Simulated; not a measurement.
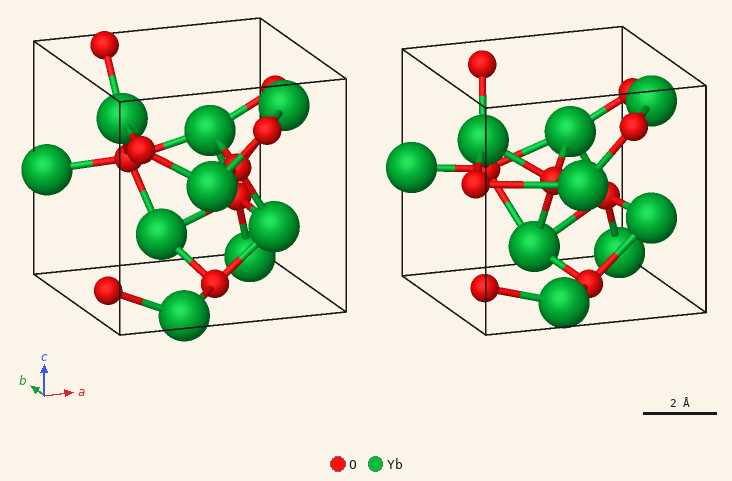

Two geometries of an amorphous cell of composition YbO (coarse preliminary run), drawn at one scale. One is the start of a relaxation, the other its converged end. Style: ball-and-stick. Shown: the cell of the calculation (origin shifted), slightly off an axis.

Method: DFT PBEsol, scalar-relativistic, plane waves, PAW. Settings: plane-wave cutoff 420 eV; k-point mesh 1 × 1 × 1; occupations gaussian; smearing width 0.05 eV; no spin polarisation; cell relaxed at fixed shape; force threshold 0.05 eV/Å; at most 45 steps.

Question: Which geometry has the lower energy?

Answer: The left one is the relaxed one. An O atom moves most relative to the cell: 1.33 Å roughly along [3 −1 1]. By element the largest moves are O 1.33 Å, Yb 0.60 Å. Cell: a = b = c 6.489 → 6.667 Å (+2.7 %). Volume +8.5 %. Near-neighbour distances that change, for instance: O–Yb 2.160 → 3.901 Å, O–Yb 4.001 → 2.322 Å, O–Yb 3.558 → 2.245 Å, O–Yb 2.262 → 3.446 Å. New near contacts form: O–Yb (3.00 → 2.16 Å), O–Yb (3.56 → 2.25 Å), O–Yb (4.00 → 2.32 Å). Near contacts open: O–Yb (2.16 → 3.90 Å), O–Yb (2.26 → 3.45 Å), O–Yb (2.35 → 3.30 Å). Bond angles that change, for instance: Yb–O–Yb 125.6° → 166.5°, O–Yb–O 72.3° → 108.6°, O–Yb–O 122.5° → 87.2°. Over 20 accepted moves (25 points after the start) the energy falls by 134 meV per atom. Largest force component: 1.9 eV/Å at the start, 0.027 eV/Å at the end. The pressure goes from 8.28 to −0.22 GPa. The line search rejected the trial steps at points 5, 11, 23 of the run, counted from 0. The SCF was repeated twice at an unchanged geometry on a basis and grid sized afresh for the cell, which shifted the energy by 4.0 meV per atom at most. The run may lie on a higher electronic state than the lowest, so the end point isn't shown to be the ground-state structure.

Limits of the set-up: the periodic images lie only 6.5 Å apart, so the values are limited by the cell's size; 4f states are treated without a Hubbard U.

Timing: the PBEsol cell relaxation behind this (18 atoms in its input) took 84 s on 8 threads of Arm Neoverse V1, with a peak memory of 0.52 GiB. Command: `dft run input.yaml --threads 8 --pin off --max-ram 14336MiB --backend cpu --events-out ev --progress --plain --runs-dir out`. The host was shared with other jobs. The program was a development build.
